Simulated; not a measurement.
## Geometry relaxation of Ge₃Si₂ (part 2 of 2)

Ge₃Si₂ (5 atoms in the cell); DFT PBE, scalar-relativistic, plane waves, PAW, no spin polarisation; cutoff 420 eV, 14×10×4 k-mesh, Gaussian smearing of 0.1 eV. The structure was made by a generator, so it may or may not be a known phase.

Geometry of the input (Å; fractional positions):
```
2.7242  0.0000  0.0000
0.0000  4.0750  0.0000
0.0000  0.0000  8.9009
Si 0.0000  0.5000  0.3670
Si 0.0000  0.5000  0.6330
Ge 0.5000  0.5000  0.0000
Ge 0.0000  0.0000  0.7984
Ge 0.0000  0.0000  0.2016
```

## Output, continued
```
relax step   9: F+E_penalty+E_count = -14154.60389272 eV  Δ(F+E_penalty+E_count) = -1.149e-4 eV  max|allowed force component| = 5.825e-4 eV/Å  Δτ_max = 0.0038 Å  P = +0.000 GPa  Ω = 98.868 Å³  energy of the carried Pulay correction = -9.961e-6 eV  (5 SCF iters, dr2 threshold 1.44e-8 eV, accepted)
Basis set: ecut = 420 eV, 1947 PW (Γ), exchange–correlation on 36×60×120 points (8 copies of the dense FFT grid, shifted against one another)
Initial wavefunctions: pseudopotential atomic-orbital guess (no wavefunctions were taken with the density)
iter 1 solved again at ethr=2.43e-7 eV; its pass at ethr=3.10e-3 eV (dr2=1.21e-4 eV) is discarded
SCF iter   1: F=—  HF=-14154.598331 eV  |F-HF|=—  |Δ(HF+E_count)|=         —  Δρ=7.87e-4  dr2=1.46e-5  ethr=2.43e-7  ⟨swp⟩=3.0  Hψ=27776  notcnv=0
preconditioner: auto → LDOS  [metal: Δε(μ)=0.020 eV  Ē_g=19.201 eV  σ=0.100 eV  W_gap=0.11  n_scr=18 (ndim 8)  ℏωp=26.4 eV  f_vac=0.021  D(μ)=1.60/eV (n_scr^D=10)  β→1.0]
SCF iter   2: F=—  HF=-14154.604014 eV  |F-HF|=—  |Δ(HF+E_count)|=   5.68e-3  Δρ=2.31e-5  dr2=2.24e-6  ethr=2.93e-8  ⟨swp⟩=2.3  Hψ=5833  notcnv=0
SCF iter   3: F=—  HF=-14154.604014 eV  |F-HF|=—  |Δ(HF+E_count)|=   9.75e-7  Δρ=1.28e-5  dr2=3.12e-7  ethr=4.48e-9  ⟨swp⟩=3.0  Hψ=8138  notcnv=0
SCF iter   4: F=—  HF=-14154.604014 eV  |F-HF|=—  |Δ(HF+E_count)|=   1.58e-7  Δρ=4.42e-6  dr2=6.01e-8  ethr=6.25e-10  ⟨swp⟩=2.0  Hψ=7935  notcnv=0
SCF iter   5: F=—  HF=-14154.604014 eV  |F-HF|=—  |Δ(HF+E_count)|=   4.77e-9  Δρ=1.98e-6  dr2=1.72e-8  ethr=1.20e-10  ⟨swp⟩=2.0  Hψ=7852  notcnv=0
SCF iter   6: F=—  HF=-14154.604014 eV  |F-HF|=—  |Δ(HF+E_count)|=  7.95e-10  Δρ=5.24e-7  dr2=8.05e-10  ethr=3.43e-11  ⟨swp⟩=2.0  Hψ=5451  notcnv=0
SCF iter   7: F=-14154.604014 eV  HF=-14154.604014 eV  |F-HF|=1.82e-12  |Δ(HF+E_count)|=  2.91e-11  Δρ=7.29e-8  dr2=2.05e-11  ethr=1.00e-12  ⟨swp⟩=4.7  Hψ=22920  notcnv=0
SCF 10 converged in 7 iterations: F = -14154.604014 eV  dr2 = 2.05e-11
relax step  10: F+E_penalty+E_count = -14154.60401367 eV  Δ(F+E_penalty+E_count) = -1.210e-4 eV  max|allowed force component| = 6.042e-4 eV/Å  Δτ_max = 0.0000 Å  P = +0.004 GPa  Ω = 98.868 Å³  stress off target by 2.44e-2 GPa  SCF on the basis re-selected at this cell (its energy is not comparable with the rows above)  (7 SCF iters)
```

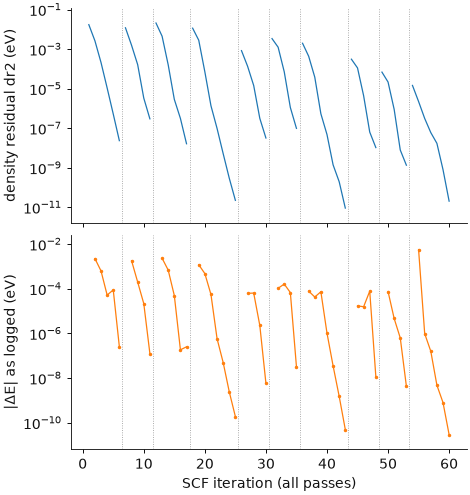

*Convergence of the self-consistent field: density residual dr2 and size of the energy change against the SCF iteration. The dotted lines part the SCF passes of the relaxation: geometry steps, rejected trials and re-solves on a re-selected basis.*

The 10 passes take 5 to 8 iterations each, 60 in all.

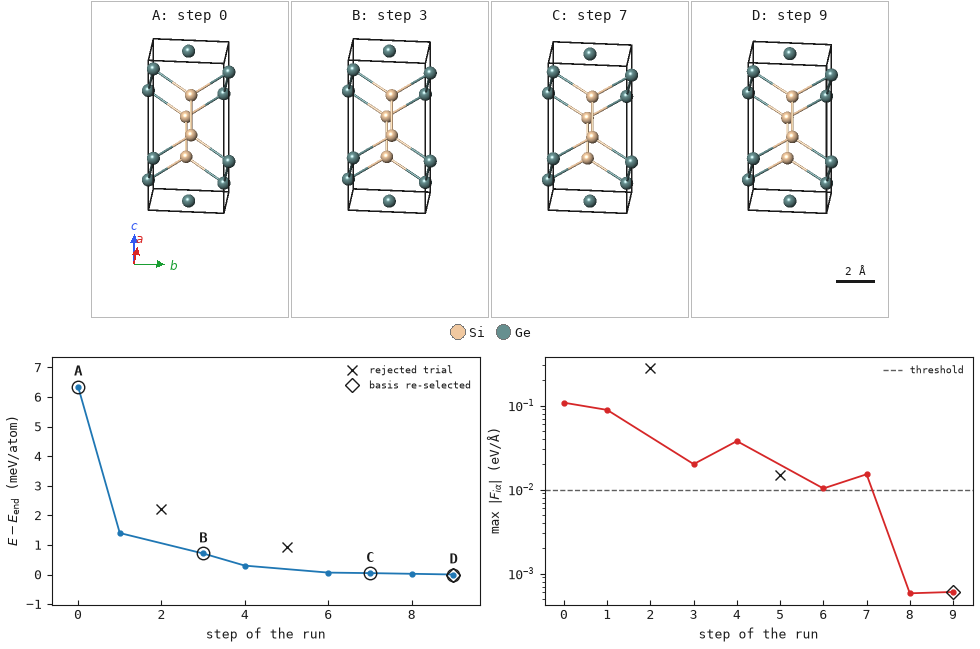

*Frames of the relaxation (ball-and-stick view of the cell of the calculation, seen at an oblique angle) above the curves, on which the letters mark them (the first geometry is step 0 here and step 1 in the log).*

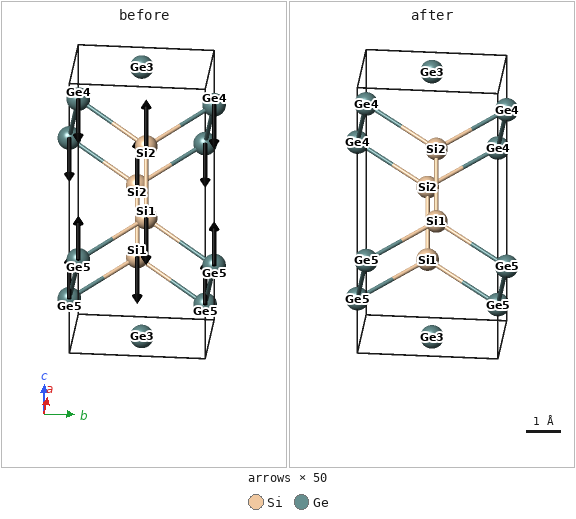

*Before (left) and after (right) the relaxation, at one scale (ball-and-stick view of the cell of the calculation, seen at an oblique angle). The black arrows give the displacements (without the part carried along by the change of the cell), magnified 50 times.*

The largest moves relative to the cell, 0.031 Å, are those of Si1 and Si2. By element the largest moves are Si 0.031 Å, Ge 0.029 Å. Cell: a 2.724 → 2.675 Å (−1.8 %), b 4.075 → 4.216 Å (+3.5 %), c 8.901 → 8.766 Å (−1.5 %). Volume +0.1 %. Distances before and after: Ge3–Ge3 2.724 → 2.675 Å, Si1–Si2 2.368 → 2.394 Å, Si1–Ge5 2.514 → 2.525 Å. Among the angles that change: Ge5–Si1–Ge5 108.3° → 113.2°, Si1–Ge5–Si1 108.3° → 113.2°, Si2–Si1–Ge5 125.9° → 123.4°. The space group stays Pmmm (No. 47). The energy falls by 6.3 meV per atom in 8 geometry steps. Largest force component: 0.11 eV/Å at the start, 0.0006 eV/Å at the end. The pressure goes from 0.00 to 0.00 GPa. The line search rejected the trial steps at points 2, 5 (counted from 0) and went back. A last SCF at the same geometry on a re-selected plane-wave basis shifts the energy by next to nothing (0.0 meV per atom). (Atoms are counted from 1 in the order of the input.)

```
basis re-selected at this cell: Δ(F+E_penalty+E_count) = -1.210e-4 eV, ΔP = +0.004 GPa vs the last step (what re-selecting the basis moved, of the pressure what is left beyond the Pulay correction that the steps carried, after the strain that the cell walked since its last selection, with what the two solves' SCF thresholds leave and, on support functions, any second-order correction that the steps lacked; it is no measure of the basis error at this ecutwfc). The dense FFT grid was sized anew with the basis: this SCF ran on 18×30×60 points, the steps before it on 20×30×60, so part of this shift can come from that change (see relax.cell in the input reference). This SCF's stress stands 2.44e-2 GPa from its target on what of the cell is left free (relax.cell.stress_tol is 5.00e-2 GPa) and its largest allowed force component is 6.04e-4 eV/Å (relax.f_tol is 1.00e-2 eV/Å): within both
SCF converged after 7 iterations
Free energy (F): -14154.604014 eV
Harris-Foulkes:  -14154.604014 eV  (|F-HF|=1.82e-12)
Internal energy: -14154.596013 eV  (E = F + TS)
E sigma→0 (E₀):  -14154.600013 eV
Entropy (-TS):   -0.008000 eV (-1.600 meV/atom)
Fermi energy:    8.745590 eV
--- Per-component energies (eV) ---
  E_band       = -405.245165
  E_kinetic    = 409.616591
  E_local      = -8776.334079  (includes V_loc(G=0)·N_el)
  E_nonlocal   = 1299.198698
  E_hartree    = 3937.957491
  E_xc         = -336.382424
  E_vxc        = -286.067479  (∫ρ·V_xc dr)
  E_paw        = -7076.006171  (= ΣΔE_a)
  E_vpaw       = -927.575081  (= ΣTr[D̂ρ^β])
  E_aug_tail   = 0.000914  (compensation charges beyond the density's cutoff)
  E_ewald      = -3612.647033
  E_smearing   = -0.008000  (= −TS)
  E_closure    = -0.000000  (closes the sum)
  Σ components = -14154.604014   (vs F -14154.604014, Δ=0.00e0)
--- Forces (eV/Å), atoms counted from 1 ---
  atom   1  Si     0.00000000     0.00000000    -0.00049242
  atom   2  Si    -0.00000000    -0.00000000     0.00049242
  atom   3  Ge     0.00000000     0.00000000     0.00000000
  atom   4  Ge     0.00000000     0.00000000    -0.00060420
  atom   5  Ge    -0.00000000    -0.00000000     0.00060420
  max |Σ_I F_I| component: 0.00e0 eV/Å
--- Stress (GPa, compression-positive) ---
       -0.003991       0.000000      -0.000000
        0.000000       0.024415      -0.000000
       -0.000000      -0.000000      -0.008586
  P = ⅓ Tr σ = 0.0039 GPa (0.039 kbar)
--- Band table (eV; the first three rows and the last of 144) ---
  k-point 0: bands = ["-16.2528", "-16.1576", "-16.1516", "-16.0887", "-16.0810", "-15.9092", "-15.9076", "-15.7704", "-15.7624", "-15.7584", "-15.7541", "-15.7328", "-15.7310", "-15.7132", "-15.7124", "-4.0146", "-2.6215", "-1.4211", "1.9050", "3.3836", "4.6950", "5.8522", "6.3407", "6.9251", "7.7684", "9.0028", "11.8283", "12.6707", "12.9138", "13.7540"]
  k-point 1: bands = ["-16.2528", "-16.1576", "-16.1516", "-16.0887", "-16.0810", "-15.9092", "-15.9076", "-15.7704", "-15.7625", "-15.7584", "-15.7542", "-15.7328", "-15.7310", "-15.7132", "-15.7124", "-3.9379", "-2.9355", "-0.9039", "1.2854", "3.6336", "4.7821", "5.6106", "6.7414", "6.8220", "8.1803", "9.2248", "11.0915", "11.2369", "12.7077", "14.5654"]
  k-point 2: bands = ["-16.2528", "-16.1576", "-16.1516", "-16.0887", "-16.0810", "-15.9092", "-15.9076", "-15.7704", "-15.7625", "-15.7584", "-15.7542", "-15.7328", "-15.7310", "-15.7132", "-15.7124", "-3.8250", "-3.2061", "-0.1613", "0.4616", "3.7831", "4.9274", "5.3440", "6.7274", "7.2725", "8.7052", "9.2372", "10.3968", "10.8211", "11.8354", "15.6567"]
  k-point 143: bands = ["-16.1772", "-16.1693", "-16.1465", "-16.1380", "-16.0219", "-15.8199", "-15.8128", "-15.8020", "-15.8000", "-15.7606", "-15.7554", "-15.7472", "-15.7412", "-15.6747", "-15.6740", "2.3404", "2.4342", "2.7251", "2.9797", "3.3406", "4.5614", "4.6163", "5.4146", "6.1300", "6.8341", "6.9301", "8.2402", "9.0711", "9.4604", "10.4969"]
--- Relaxed structure (9 steps of the walk, 7 accepted, 1 SCFs on fresh bases) ---
  F+E_penalty+E_count = -14154.60401367 eV   max|allowed force component| = 6.042e-4 eV/Å   (the final SCF, on the basis selected at the relaxed cell)
  cell:  # Å, volume = 98.8683 Å³
    - [2.675161334266758, -1.815774265948446e-33, 6.014763222496347e-33]
    - [-2.7161770215111775e-33, 4.216271419291149, -5.092831915333457e-34]
    - [1.9652497058064156e-32, -1.1124045315024263e-33, 8.765532694514867]
  atoms:
    - { symbol: Si, position: [-7.696646734039859e-35, 0.5, 0.3634399225486684] }
    - { symbol: Si, position: [-5.099899064263668e-34, 0.5, 0.6365600774513317] }
    - { symbol: Ge, position: [0.5, 0.5, -1.559142303012283e-19] }
    - { symbol: Ge, position: [1.2628884868725238e-34, -4.276423536147513e-50, 0.795078031960202] }
    - { symbol: Ge, position: [-1.5106271216660663e-35, 0.0, 0.20492196803979817] }
```

## Trajectory as extended XYZ (Å, eV, eV/Å), 10 frames, from step=1 to step=10
```
5
Lattice="2.7242 0.0000 0.0000 0.0000 4.0750 0.0000 0.0000 0.0000 8.9009" Properties=species:S:1:pos:R:3:forces:R:3 step=1 energy=-14154.57226 pressure_GPa=0.00
Si    0.0000    2.0375    3.2665    0.0000   0.0000  -0.1081
Si    0.0000    2.0375    5.6344    0.0000   0.0000   0.1081
Ge    1.3621    2.0375    0.0000    0.0000   0.0000   0.0000
Ge    0.0000    0.0000    7.1067    0.0000   0.0000  -0.0872
Ge    0.0000    0.0000    1.7942    0.0000   0.0000   0.0872
5
Lattice="2.6832 0.0000 0.0000 0.0000 4.1428 0.0000 0.0000 0.0000 8.9633" Properties=species:S:1:pos:R:3:forces:R:3 step=2 energy=-14154.59700 pressure_GPa=-0.27
Si    0.0000    2.0714    3.2937    0.0000   0.0000  -0.0887
Si    0.0000    2.0714    5.6696    0.0000   0.0000   0.0887
Ge    1.3416    2.0714    0.0000    0.0000   0.0000   0.0000
Ge    0.0000    0.0000    7.1003    0.0000   0.0000   0.0442
Ge    0.0000    0.0000    1.8630    0.0000   0.0000  -0.0442
5
Lattice="2.6703 0.0000 0.0000 0.0000 4.1671 0.0000 0.0000 0.0000 8.9139" Properties=species:S:1:pos:R:3:forces:R:3 step=3 energy=-14154.59287 pressure_GPa=-0.17 accepted=F
Si    0.0000    2.0836    3.2343    0.0000   0.0000   0.2816
Si    0.0000    2.0836    5.6796    0.0000   0.0000  -0.2816
Ge    1.3352    2.0836    0.0000    0.0000   0.0000   0.0000
Ge    0.0000    0.0000    7.0956    0.0000   0.0000  -0.0086
Ge    0.0000    0.0000    1.8183    0.0000   0.0000   0.0086
5
Lattice="2.6768 0.0000 0.0000 0.0000 4.1540 0.0000 0.0000 0.0000 8.9197" Properties=species:S:1:pos:R:3:forces:R:3 step=4 energy=-14154.60046 pressure_GPa=-0.06
Si    0.0000    2.0770    3.2647    0.0000   0.0000   0.0018
Si    0.0000    2.0770    5.6551    0.0000   0.0000  -0.0018
Ge    1.3384    2.0770    0.0000    0.0000   0.0000   0.0000
Ge    0.0000    0.0000    7.0791    0.0000   0.0000   0.0201
Ge    0.0000    0.0000    1.8406    0.0000   0.0000  -0.0201
5
Lattice="2.6788 0.0000 0.0000 0.0000 4.1921 0.0000 0.0000 0.0000 8.8415" Properties=species:S:1:pos:R:3:forces:R:3 step=5 energy=-14154.60251 pressure_GPa=-0.22
Si    0.0000    2.0960    3.2261    0.0000   0.0000  -0.0377
Si    0.0000    2.0960    5.6154    0.0000   0.0000   0.0377
Ge    1.3394    2.0960    0.0000    0.0000   0.0000   0.0000
Ge    0.0000    0.0000    7.0242    0.0000   0.0000  -0.0026
Ge    0.0000    0.0000    1.8173    0.0000   0.0000   0.0026
5
Lattice="2.6773 0.0000 0.0000 0.0000 4.2641 0.0000 0.0000 0.0000 8.6442" Properties=species:S:1:pos:R:3:forces:R:3 step=6 energy=-14154.59943 pressure_GPa=0.01 accepted=F
Si    0.0000    2.1321    3.1260    0.0000   0.0000   0.0113
Si    0.0000    2.1321    5.5182    0.0000   0.0000  -0.0113
Ge    1.3386    2.1321    0.0000    0.0000   0.0000   0.0000
Ge    0.0000    0.0000    6.8770    0.0000   0.0000   0.0148
Ge    0.0000    0.0000    1.7672    0.0000   0.0000  -0.0148
5
Lattice="2.6752 0.0000 0.0000 0.0000 4.2046 0.0000 0.0000 0.0000 8.7897" Properties=species:S:1:pos:R:3:forces:R:3 step=7 energy=-14154.60369 pressure_GPa=0.02
Si    0.0000    2.1023    3.1986    0.0000   0.0000  -0.0103
Si    0.0000    2.1023    5.5911    0.0000   0.0000   0.0103
Ge    1.3376    2.1023    0.0000    0.0000   0.0000   0.0000
Ge    0.0000    0.0000    6.9881    0.0000   0.0000  -0.0042
Ge    0.0000    0.0000    1.8016    0.0000   0.0000   0.0042
5
Lattice="2.6739 0.0000 0.0000 0.0000 4.2261 0.0000 0.0000 0.0000 8.7455" Properties=species:S:1:pos:R:3:forces:R:3 step=8 energy=-14154.60378 pressure_GPa=0.02
Si    0.0000    2.1130    3.1747    0.0000   0.0000   0.0152
Si    0.0000    2.1130    5.5708    0.0000   0.0000  -0.0152
Ge    1.3369    2.1130    0.0000    0.0000   0.0000   0.0000
Ge    0.0000    0.0000    6.9534    0.0000   0.0000   0.0042
Ge    0.0000    0.0000    1.7920    0.0000   0.0000  -0.0042
5
Lattice="2.6752 0.0000 0.0000 0.0000 4.2163 0.0000 0.0000 0.0000 8.7655" Properties=species:S:1:pos:R:3:forces:R:3 step=9 energy=-14154.60389 pressure_GPa=0.00
Si    0.0000    2.1081    3.1857    0.0000   0.0000  -0.0004
Si    0.0000    2.1081    5.5798    0.0000   0.0000   0.0004
Ge    1.3376    2.1081    0.0000    0.0000   0.0000   0.0000
Ge    0.0000    0.0000    6.9693    0.0000   0.0000  -0.0006
Ge    0.0000    0.0000    1.7962    0.0000   0.0000   0.0006
5
Lattice="2.6752 0.0000 0.0000 0.0000 4.2163 0.0000 0.0000 0.0000 8.7655" Properties=species:S:1:pos:R:3:forces:R:3 step=10 energy=-14154.60401 pressure_GPa=0.00
Si    0.0000    2.1081    3.1857    0.0000   0.0000  -0.0005
Si    0.0000    2.1081    5.5798    0.0000   0.0000   0.0005
Ge    1.3376    2.1081    0.0000    0.0000   0.0000   0.0000
Ge    0.0000    0.0000    6.9693    0.0000   0.0000  -0.0006
Ge    0.0000    0.0000    1.7962    0.0000   0.0000   0.0006
```

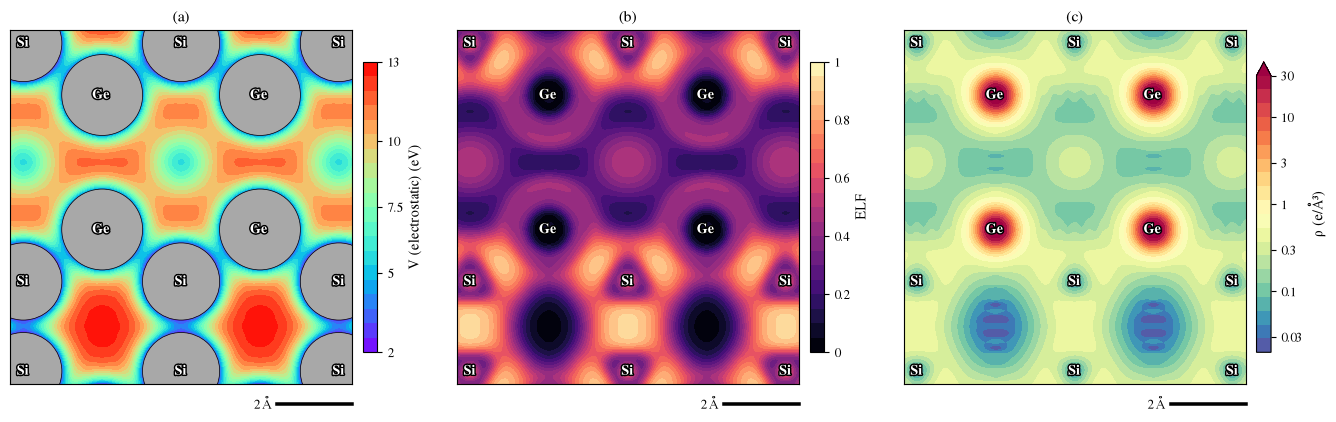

*(a) electrostatic potential energy of an electron; (b) ELF; (c) valence electron density on the (100) plane of the conventional cell. Grey discs, where drawn, cover atomic cores.*

The section cuts through Si and Ge sites. Si–Si (2.39 Å): ρ at the midpoint is about 0.51 e/Å³, a local maximum along the line; the ELF peaks at about 0.90 between the atoms (localised, shared-pair bonding). Si–Ge (2.52 Å): the density is about 0.42 e/Å³ at the midpoint; the ELF is about 0.80 at the midpoint. Away from the nuclei the density in this plane falls to 0.006 e/Å³ at its lowest. Outside the cores the potential energy rises away from the atoms and is highest about 2.4 Å from the nearest atoms; outside the discs it spans about 10 eV, and its zero is arbitrary. The plotted fields are those of the smooth pseudo-waves, so they aren't physical inside the PAW spheres.

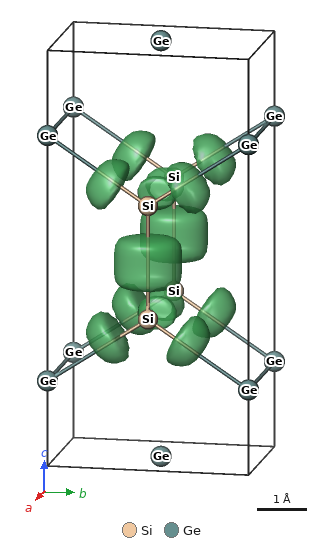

*Isosurface of the ELF at 0.75 (green), seen slightly off an axis. Core shells and regions of very low density are left out. Sticks mark near contacts. The outline is the cell set on symmetry axes.*

Values along some short contacts: Si–Si (2.39 Å): the ELF peaks at about 0.90 between the atoms, which marks a shared electron pair. Si–Ge (2.52 Å): the ELF is about 0.80 at the midpoint.

Timing: the PBE cell relaxation behind this (5 atoms in its input) took 3.5 min (wall time) on one thread of Arm Neoverse V2, with a peak memory of 0.59 GiB. The command was `dft run input.yaml --threads 1 --pin off --max-ram 2560MiB --backend cpu --events-out ev --progress --plain --runs-dir out`. The host was shared, so the time is rough. The program was a development build.
